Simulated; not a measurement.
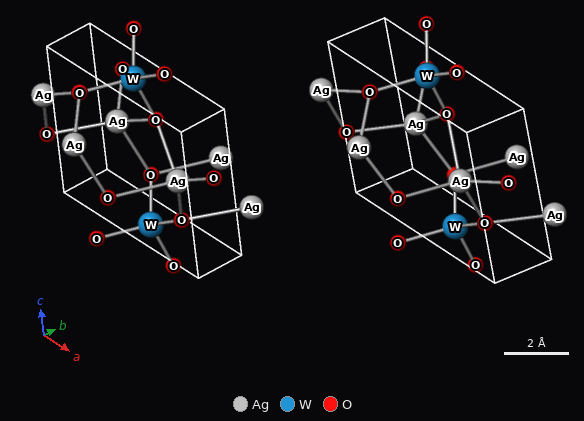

Two geometries of solid Ag₂WO₄ (built on the Cu2HgI4-121 type type), drawn at one scale. One is the start of a relaxation, the other its converged end. Style: ball-and-stick. Shown: the cell of the calculation, reduced to other axes, slightly off an axis. Lengths and directions refer to the drawn axes.

Method: DFT, PBEsol, plane waves, PAW. (plane-wave cutoff 420 eV; k-point mesh 6 × 6 × 6; occupations fermi dirac; smearing width 0.05 eV; no spin polarisation; cell and atoms relaxed; force threshold 0.01 eV/Å; at most 120 steps)

> Which of the two is the end point?

The left one is the relaxed one. Case: shaken. The largest move relative to the cell is that of an Ag atom, 0.35 Å along [3 1 1]. Largest moves by element: Ag 0.35 Å, O 0.31 Å, W 0.12 Å. The volume changes by −5.0 %, with a 5.337 → 5.235 Å (−1.9 %), b 5.349 → 5.231 Å (−2.2 %), c 5.794 → 5.665 Å (−2.2 %), α 117.2° → 117.8°, β 115.8° → 108.9°, γ 90.7° → 98.2°. Among the contacts that change: Ag–Ag 3.642 → 2.856 Å, Ag–O 2.218 → 2.365 Å, Ag–O 2.323 → 2.206 Å, O–W 1.912 → 1.800 Å. Among the angles between lasting bonds that change: Ag–O–Ag 111.3° → 77.6°, O–Ag–O 105.6° → 135.0°, O–Ag–O 109.2° → 135.1°. The space group (tolerance 0.01 Å) goes from P1 (No. 1) to Cm (No. 8). Over 17 accepted moves (20 points after the start) the energy falls by 0.527 eV per cell of the calculation. The largest force component goes from 5.1 to 0.0034 eV/Å. Pressure: −1.18 GPa at the start and −0.01 GPa at the end. The line search rejected the trial step at point 12 of the run, counted from 0. The SCF was repeated twice at an unchanged geometry on a basis and grid sized afresh for the cell, which shifted the energy by 7.5 meV per cell of the calculation at most. The run took 6.1 min on 4 threads of Arm Neoverse V1 (shared host), peak memory 0.77 GiB.
